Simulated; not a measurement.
System: wurtzite InAs, space group P6_3mc, 4 atoms in the cell, relaxed with r2SCAN, then under −1 % hydrostatic strain; a = 4.269 Å, c = 7.008 Å (hexagonal axes). Run without spin-orbit coupling: r2SCAN, built-in PAW set, 12×12×4 k mesh, 500 eV cutoff, Fermi-Dirac smearing of 0.02 eV. Run with it: r2SCAN, built-in PAW set, 12×12×4 k mesh, 500 eV cutoff, Fermi-Dirac smearing of 0.02 eV. Neither carries moments.

Without spin-orbit coupling the direct gap is 0.30 eV at Γ.

> What does spin-orbit coupling change near the gap?

Without it a twofold level lies 0.124 eV above a single one. The coupling mixes them into three pairs, the lower two 0.073 and 0.390 eV under the top one. The vertical gap goes from 0.30 to 0.20 eV at Γ. The smallest gap over all k points computed narrows from 0.30 eV (valence top at Γ, conduction bottom at Γ) to 0.20 eV.

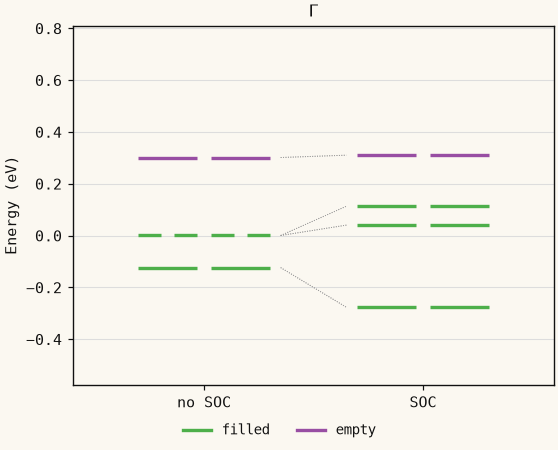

Levels at Γ, each bar one state with spin counted. Zero is the valence top without spin-orbit coupling, and the two sets are aligned on the mean of the six top valence states at Γ.

The PAW data sets were made with another functional. LDA, GGA and most meta-GGA functionals understate gaps. The usual form of InAs is zincblende.

Of two timed runs behind this (inputs of 4 atoms), the shorter took 16 s of wall time and the longer 41 s, on 2 threads of AMD EPYC 7R13 (Zen 3), plus one NVIDIA H100 GPU for one of the runs. Of these: r2SCAN single point, 16 s on 2 threads. The hosts were shared with other jobs. The program was a development build.
